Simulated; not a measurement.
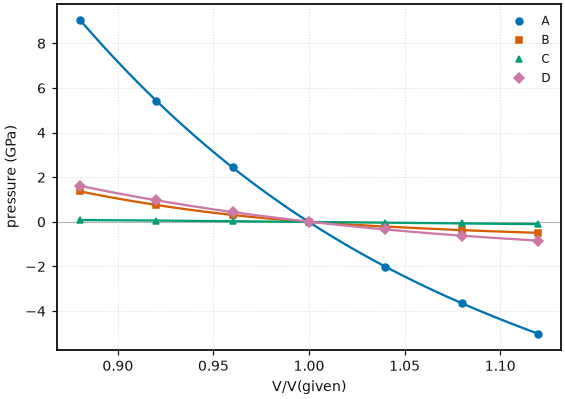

The plot gives the computed pressure against V/V(given), with one curve for each element, for Ba, Cd, Mg and V (all in space group Fd-3m (No. 227)). The labels are replaced by letters.

Computed with an electronic-structure code: plane-wave DFT, scalar-relativistic PAW made under PBE with cores redone for the functional, no dispersion; the given relaxed cell is scaled uniformly, energy at zero smearing counts from the unscaled cell, pressure at the given Fermi-Dirac smearing is positive in compression. Level: RPBE, no spin polarisation.

wave cutoff 420 eV; smearing width 0.1 eV.

**Which letter stands for which compound?**

A: V; B: Cd; C: Ba; D: Mg.

Run times: 28 timed runs behind this (RPBE equation of state) took 0.98 to 3.8 s of wall time each (median 1.6 s), on 2 threads of Arm Neoverse V1 (where recorded). Some shared hosts; development build.
